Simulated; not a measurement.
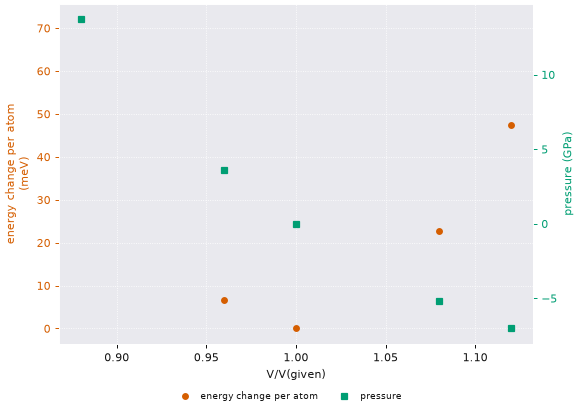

Plotted: energy change per atom and pressure against V/V(given) for Al, space group P6_3/mmc (No. 194).

The given structure:
```
CELL_PARAMETERS angstrom
2.83598 0.00000 0.00000
-1.41799 2.45603 0.00000
0.00000 0.00000 4.57335
ATOMIC_POSITIONS crystal
Al 0.33333 0.66667 0.25000
Al 0.66667 0.33333 0.75000
```

How it was computed, with an electronic-structure code: plane-wave DFT, scalar-relativistic PAW made under PBE with cores redone for the functional, no dispersion; the given relaxed cell is scaled uniformly, energy at zero smearing counts from the unscaled cell, pressure at the given Fermi-Dirac smearing is positive in compression. Level: LDA, no spin polarisation.

- wave cutoff: 420 eV
- smearing width: 0.1 eV
- k mesh: 14×14×8

V(given) is 15.93 Å³/atom.

The points at V/V(given) 0.92 and 1.04 are left out of the plot. What values does the calculation give there?

```csv
V/V(given),energy change per atom (meV),pressure (GPa)
0.92,29.36,8.12
1.04,6.23,-2.88
```

Run times: 7 timed runs behind this (inputs of 2 atoms) took 0.62 to 0.94 s of wall time each (median 0.71 s), on 2 threads of Arm Neoverse V2. The hosts were shared, and the program was a development build.
